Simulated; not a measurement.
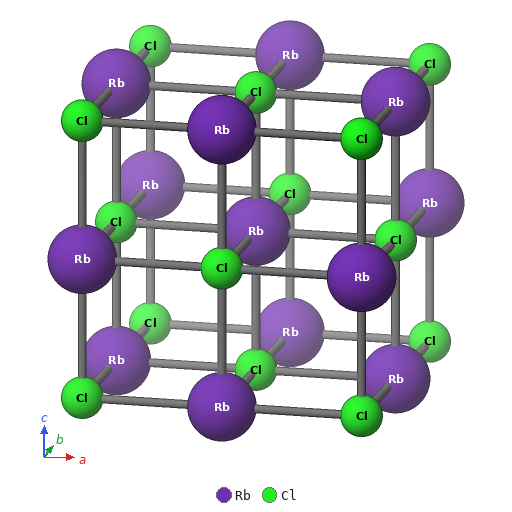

System: RbCl, space group Fm-3m (No. 225) (cell built by us, not taken from a database). The picture shows the conventional cell.

Structure:
```yaml
crystal:
  lattice:
    - [0.00000, 3.27155, 3.27155]
    - [3.27155, 0.00000, 3.27155]
    - [3.27155, 3.27155, 0.00000]
  atoms:
    - { symbol: Rb, position: [0.50000, 0.50000, 0.50000] }
    - { symbol: Cl, position: [0.00000, 0.00000, 0.00000] }
```

Calculation: plane-wave density functional theory, PAW datasets, Gaussian smearing 0.05 eV: equation of state, the given cell scaled in volume with shape and atoms relaxed at each volume (as far as symmetry leaves them free); third-order Birch-Murnaghan fit. Level: PBEsol, no spin polarisation.

- PAW set: soft_2
- wave cutoff: 420 eV
- k mesh: 8×8×8

V(given) is 35.02 Å³/atom.

Describe the result: the energy above the given cell, pressure and gap on the k mesh against V/V(given). The V/V(given) takes the values 0.96, 0.98, 1.00, 1.02, 1.04.

A third-order Birch–Murnaghan fit gives V0 = 35.02 Å³/atom, B0 = 16.5 GPa and B′ = 5.2. The energy above the given cell is 3.14 meV/atom at V/V(given) 0.96 and 2.66 meV/atom at 1.04; the lowest computed point is at V/V(given) 1.00 (0.00 meV/atom), and no other minimum shows among the points. The pressure falls from 0.749 GPa at V/V(given) 0.96 to −0.585 GPa at 1.04, and changes sign near 1.00. The gap on the k mesh stays open and runs from 5.021 eV at V/V(given) 0.96 to 4.785 eV at 1.04.

```json
{"V/V(given)": "0.96", "energy above the given cell (meV/atom)": "3.14", "pressure (GPa)": "0.749", "gap on the k mesh (eV)": "5.021"}
{"V/V(given)": "0.98", "energy above the given cell (meV/atom)": "0.75", "pressure (GPa)": "0.352", "gap on the k mesh (eV)": "4.958"}
{"V/V(given)": "1.00", "energy above the given cell (meV/atom)": "0.00", "pressure (GPa)": "0.001", "gap on the k mesh (eV)": "4.898"}
{"V/V(given)": "1.02", "energy above the given cell (meV/atom)": "0.69", "pressure (GPa)": "-0.310", "gap on the k mesh (eV)": "4.840"}
{"V/V(given)": "1.04", "energy above the given cell (meV/atom)": "2.66", "pressure (GPa)": "-0.585", "gap on the k mesh (eV)": "4.785"}
```

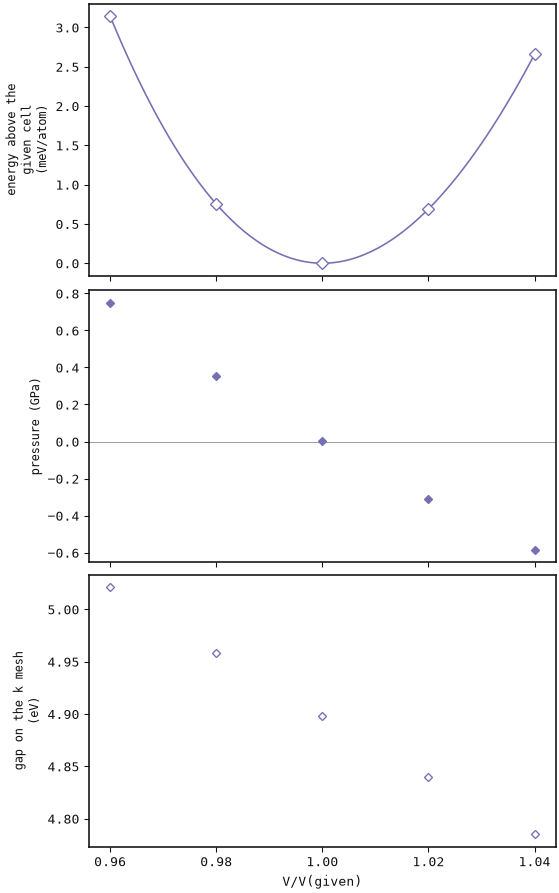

Cost: 5 of the runs behind this (PBEsol single point; inputs of 2 atoms) needed 0.85 to 3.6 s of wall time each (median 0.91 s), on 4 threads (processor not recorded). The program was a development build.
